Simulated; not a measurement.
System: SnS₂, space group P-3m1 (No. 164) (cell built by us, not taken from a database).

Input of the run:
```
crystal:
  lattice:
    - [3.5509321623, 0.0, 0.0]
    - [-1.7754660812, 3.0751974597, 0.0]
    - [0.0, 0.0, 6.0949832653]
  atoms:
    - { symbol: Sn, position: [0.0, 0.0, 0.0] }
    - { symbol: S, position: [0.3333333333, 0.6666666667, 0.2465001836] }
    - { symbol: S, position: [0.6666666667, 0.3333333333, 0.7534998164] }
kpoints:
  mp_grid: { grid: [6, 6, 4] }
hamiltonian:
  xc: r2scan
scf:
  occupations: { method: fixed }
dielectric: {}
```

Run as:
```bash
dft run input.yaml --threads 2 --pin off --max-ram 29491MiB --backend cpu --events-out ev --progress --plain --runs-dir out
```

Computed with an electronic-structure code: Born effective charges by linear response at the zone centre, in units of the proton charge, Cartesian axes of the given cell; DFT, r2SCAN, plane waves, PAW. Level: r2SCAN, no spin polarisation.

periodic directions 3; potentials PAW; wave cutoff 500 eV; k mesh 6×6×4.

What does the calculation give for the mean Born effective charge of each atom? The cases: Sn; S 1; S 2.

The largest in size is that of Sn, 3.76 e, and the charges add up to 0.00 e. Sn is the most anisotropic: its diagonal components run from 1.76 to 4.75 e. The Born charge xx, in e, is 4.755 for Sn, −2.377 for S 1 and −2.377 for S 2. The Born charge zz, in e, is 1.758 for Sn, −0.879 for S 1 and −0.879 for S 2.

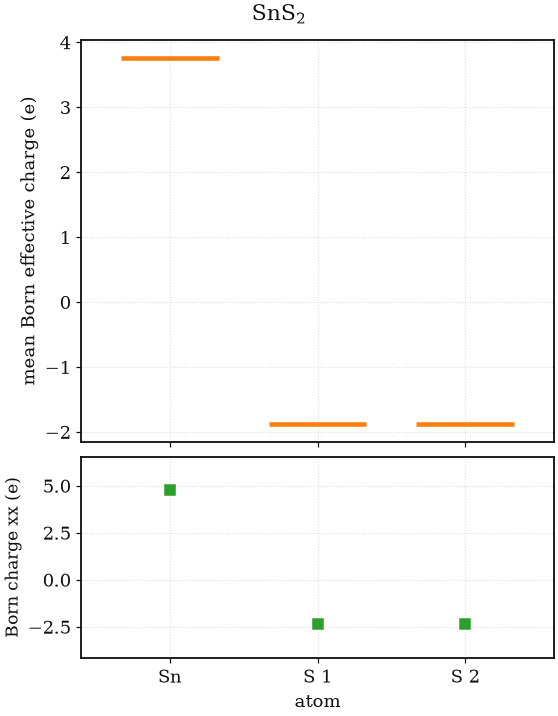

Run time: the run behind this (3 atoms in its input) took 98 s of wall time on 2 threads of AMD EPYC 7R13 (Zen 3), with a peak memory of 1.5 GiB. The host was shared, and the program was a development build.
